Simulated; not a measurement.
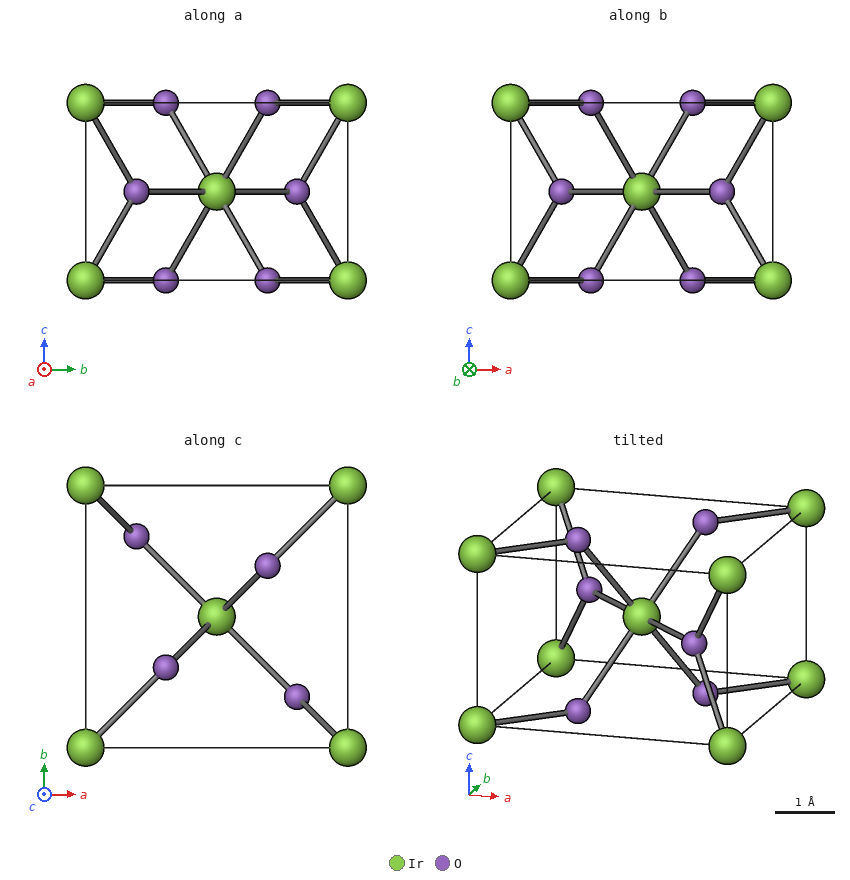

The structure above is drawn in ball-and-stick style and viewed along the a axis, along the b axis, along the c axis and slightly off an axis. The parallelepiped is the conventional unit cell.

Lattice parameters: a = 4.491 Å, b = 4.491 Å, c = 3.042 Å, α = 90.00°, β = 90.00°, γ = 90.00°.

Question: Give the structure in the form of a table of Wyckoff sites, with free fractional coordinates to two decimals.

Answer: Space group P4_2/mnm (No. 136).
| atom | site | x | y | z |
| --- | --- | --- | --- | --- |
| Ir | 2a | 0.00 | 0.00 | 0.00 |
| O | 4f | 0.31 | 0.31 | 0.00 |

Where the cell comes from: a generated cell, made by putting these elements into a known structure type (the compound may or may not exist in this form). No relaxation was applied. The program was used for an electronic-structure calculation on it.

At this level of theory the cell isn't at rest (compressed, at 22 GPa), so its distances can differ from those at equilibrium, the more so the softer the solid.

The run behind this (6 atoms in its input) took 44 s on one thread (processor not recorded). The program was a development build.
